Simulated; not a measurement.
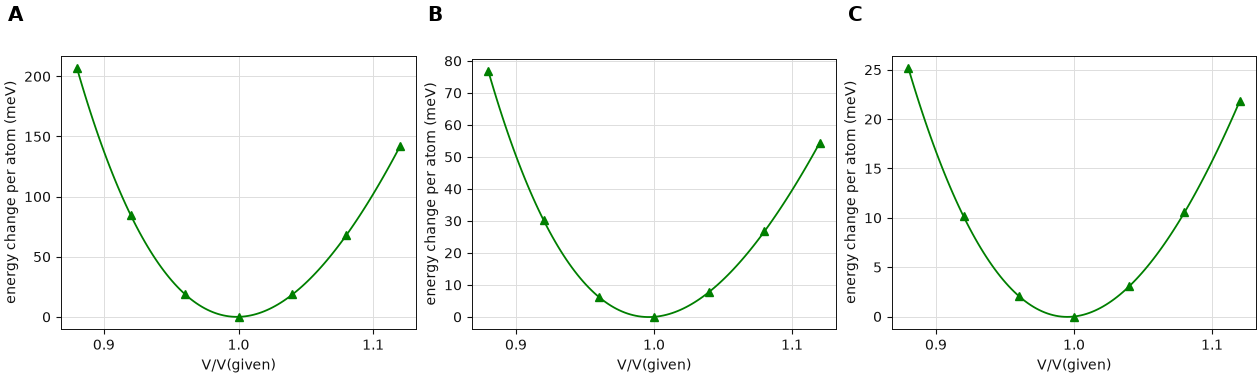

Each panel shows the energy change per atom against V/V(given) for one of these solids: Ba, P6/mmm (No. 191), 68.2 Å³/atom; Mo, P6_3/mmc (No. 194), 16.3 Å³/atom; Ni, Fd-3m (No. 227), 17.0 Å³/atom.

How it was computed, with an electronic-structure code: plane-wave DFT, scalar-relativistic PAW made under PBE with cores redone for the functional, no dispersion; the given relaxed cell is scaled uniformly, energy at zero smearing counts from the unscaled cell, pressure at the given Fermi-Dirac smearing is positive in compression. Level: revPBE, no spin polarisation.

Match the panels to the solids.

Answer. A is Mo (energy change per atom from 0 meV to 207 meV, V0 16.27 Å³/atom, B0 232 GPa); B is Ni (energy change per atom from 0.00 meV to 76.78 meV, V0 16.94 Å³/atom, B0 83.8 GPa); C is Ba (energy change per atom from 0.00 meV to 25.17 meV, V0 67.85 Å³/atom, B0 7.64 GPa).

For Ni, limits of the calculation: held non-magnetic: a magnetic state may lie lower.

Time and hardware: 21 timed runs behind this (revPBE equation of state; inputs of 2 to 3 atoms) took 1.7 to 7.8 s of wall time each (median 4.7 s), on 2 threads (processor not recorded). The program was a development build.
